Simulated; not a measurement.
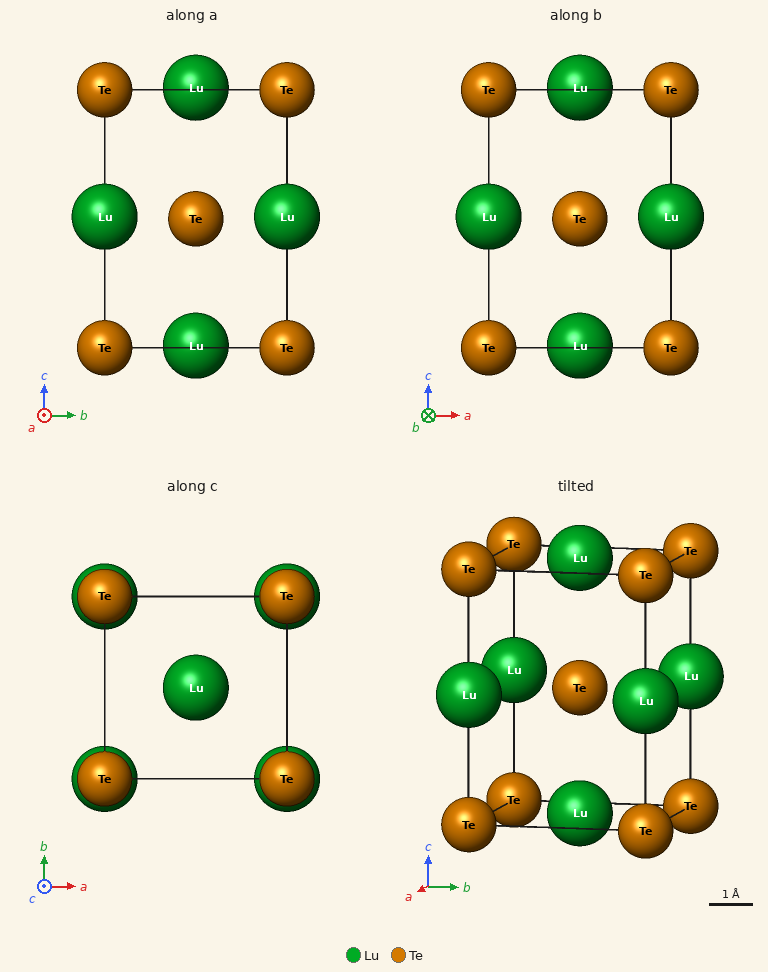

The crystal in a spheres-only representation, seen along the a axis, along the b axis, along the c axis and slightly off an axis. The parallelepiped is the conventional unit cell.

Lattice parameters: a = 4.2751 Å, b = 4.2751 Å, c = 6.0458 Å, α = 90.000°, β = 90.000°, γ = 90.000°.

> Transcribe the picture into a CIF with its space group and independent sites, with free fractional coordinates to two decimals.

```cif
data_structure
_symmetry_space_group_name_H-M 'I 4 m m'
_symmetry_Int_Tables_number 107
_cell_length_a 4.2751
_cell_length_b 4.2751
_cell_length_c 6.0458
_cell_angle_alpha 90.000
_cell_angle_beta 90.000
_cell_angle_gamma 90.000
_cell_volume 110.49
loop_
_atom_site_label
_atom_site_type_symbol
_atom_site_symmetry_multiplicity
_atom_site_Wyckoff_symbol
_atom_site_fract_x
_atom_site_fract_y
_atom_site_fract_z
_atom_site_occupancy
Lu1 Lu 2 a 0.50 0.50 0.01 1
Te1 Te 2 a 0.00 0.00 0.00 1
```

Origin of the cell: a structure type known for this compound. The cell was then strained or its atoms displaced on purpose. The program was used for an electronic-structure calculation on it.

Timing: the PBE single point behind this (2 atoms in its input) took 4.3 s on 2 threads of Intel Xeon 6975P-C (Granite Rapids), with a peak memory of 0.5 GiB. The command was `dft run input.yaml --threads 2 --pin off --max-ram 3072MiB --backend cpu --events-out ev --progress --plain --runs-dir out`. The host was shared, so the time is rough. The program was a development build.
